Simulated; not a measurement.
System: SnS₂ (a slab or sheet, periodic in two directions).

Structure:
```
CELL_PARAMETERS angstrom
3.66460 0.00000 0.00000
-1.83230 3.17360 0.00000
0.00000 0.00000 32.00000
ATOMIC_POSITIONS crystal
Sn 0.00000 0.00000 0.50000
S 0.33333 0.66667 0.54638
S 0.66667 0.33333 0.45362
```

One of the inputs:
```
crystal:
  lattice:
    - [3.7378931749, 0.0, 0.0]
    - [-1.8689465874, 3.2371104461, 0.0]
    - [0.0, 0.0, 32.0]
  atoms:
    - { symbol: Sn, position: [0.0, 0.0, 0.5] }
    - { symbol: S, position: [0.3333333333, 0.6666666667, 0.5463828549] }
    - { symbol: S, position: [0.6666666667, 0.3333333333, 0.4536171451] }
  periodic: [true, true, false]
basis:
  ecutwfc: 420
kpoints:
  mp_grid: { grid: [12, 12, 1] }
  band_path:
    path:
      - [0, 0, 0]
      - [0.5, 0, 0]
      - [0.3333333333333, 0.3333333333333, 0]
      - [0, 0, 0]
    npoints: 8
hamiltonian:
  xc: pbe
  dispersion: d3bj
scf:
  occupations: { method: gaussian, width: 0.02 }
output:
  forces: true
  stress: true
  eigenvalues: true
  write_density: true
  write_potential: true
  elf: true
  volumetric_format: npy
relax:
  adjacent_minimum: "off"
  f_tol: 0.01
  max_steps: 40
```

Command:
```bash
dft run input.yaml --threads 1 --pin off --max-ram 2560MiB --backend cpu --events-out ev --progress --plain --runs-dir out
```

Computed with an electronic-structure code: a free-standing sheet under strain in its plane, atoms relaxed at each strain, energy counts from the given unstrained cell, the sheet is isolated along c, plane waves with PAW datasets, Γ-centred k mesh. Level: PBE with D3(BJ), no spin polarisation.

- wave cutoff: 420 eV
- k mesh: 12×12×1
- occupations: Gaussian
- smearing width: 0.02 eV
- boundary: isolated
- strain kind: biaxial

What does the calculation give for the energy change against strain? The strain takes the values −4, −2, 0, 2, 4, 7 %.

The energy rises on both sides of the starting structure, which is therefore the lowest of these points. The energy change is 116 meV/cell at strain −4 % and 270 meV/cell at 7 %; the lowest computed point is at strain 0 % (0 meV/cell), and no other minimum shows among the points.

```json
{"strain (%)": "-4", "energy change (meV/cell)": "116"}
{"strain (%)": "-2", "energy change (meV/cell)": "27"}
{"strain (%)": "0", "energy change (meV/cell)": "0"}
{"strain (%)": "2", "energy change (meV/cell)": "25"}
{"strain (%)": "4", "energy change (meV/cell)": "96"}
{"strain (%)": "7", "energy change (meV/cell)": "270"}
```

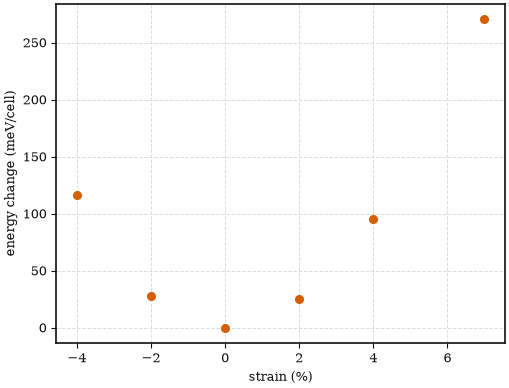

Caveats: xc potential rough in thin density.

Wall time of the runs with 3 atoms in the input: PBE+D3(BJ) cell relaxation, 36 s; PBE+D3(BJ) relaxation (5 runs), 24 to 46 s each. They ran on one thread of Arm Neoverse V2. This isn't a like-for-like benchmark. The hosts were shared, so the times are rough. The program was a development build.
